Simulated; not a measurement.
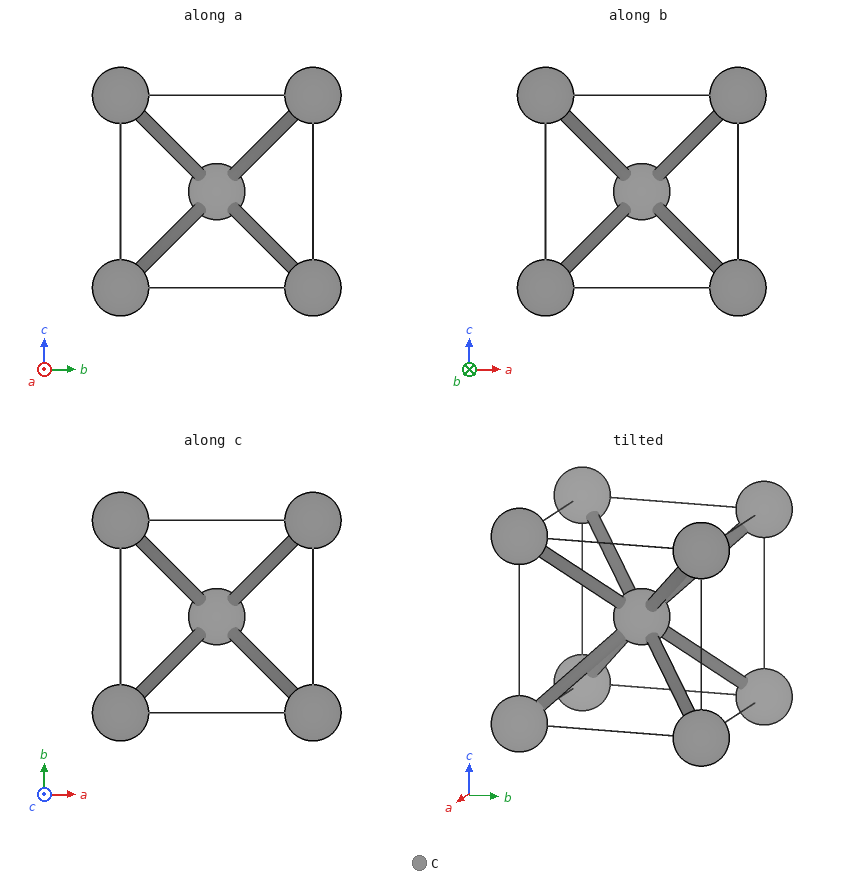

The figure gives a ball-and-stick picture of the atoms, viewed along the a axis, along the b axis, along the c axis and slightly off an axis. Atoms at the boundary of the conventional unit cell (the box) are drawn once for each face, edge or corner they touch.

Lattice parameters: a = 2.368 Å, b = 2.368 Å, c = 2.368 Å, α = 90.00°, β = 90.00°, γ = 90.00°. Put a along x and b in the xy plane.

Q: Set out the cell and atoms as a POSCAR file.

A:
```
C
1.0
     2.368    0.000    0.000
     0.000    2.368    0.000
     0.000    0.000    2.368
C
2
Direct
  0.0000 0.0000 0.0000
  0.5000 0.5000 0.5000
```

Provenance: a structure type filled with this element by a generator (whether the element takes this form wasn't checked). Earlier steps of the study, as a rule a relaxation of our own, may have changed the cell and positions, so they can lie some per cent off the listed ones. A calculation with the program used it as input.

Timing: the run behind this took 14 s of wall time on one thread of Arm Neoverse V2, with a peak memory of 0.33 GiB. The host was shared with other jobs. The program was a development build.
